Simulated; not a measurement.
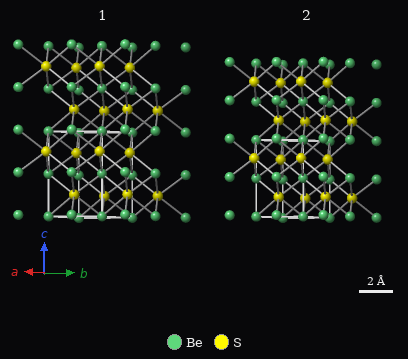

Two geometries of solid BeS (built on the NiAs type), drawn at one scale. One is the start of a relaxation, the other its converged end. Style: ball-and-stick. Shown: the cell of the calculation, repeated 2 × 2 × 2 with one cell outlined, from a free direction.

Method: DFT, PBE, plane waves, PAW. Set-up: plane-wave cutoff 420 eV; k-point mesh 12 × 12 × 6; occupations fermi dirac; smearing width 0.02 eV; no spin polarisation; cell and atoms relaxed; force threshold 0.005 eV/Å.

Which one is relaxed?

Structure 1 is the relaxed one. After 7 accepted moves (9 points after the start) the energy has fallen by 713 meV per atom. All forces vanish by symmetry, so only the cell relaxes. Pressure: 79.89 GPa at the start and 0.01 GPa at the end. At 2 points the geometry stayed and the basis and grid were re-selected for the new cell (energy shift of 3.1 meV per atom at most each time). No atom moves by more than 0.005 Å relative to the cell. Cell: a = b 2.895 → 3.300 Å (+14.0 %), c 4.719 → 5.247 Å (+11.2 %). Volume +44.5 %. Some distances before and after: S–S 2.895 → 3.300 Å, S–S 2.892 → 3.242 Å, Be–S 2.046 → 2.313 Å. The space group stays P6_3/mmc (No. 194). Cost: 9.6 s on 2 threads of Arm Neoverse V1 (shared host), peak memory 0.34 GiB.
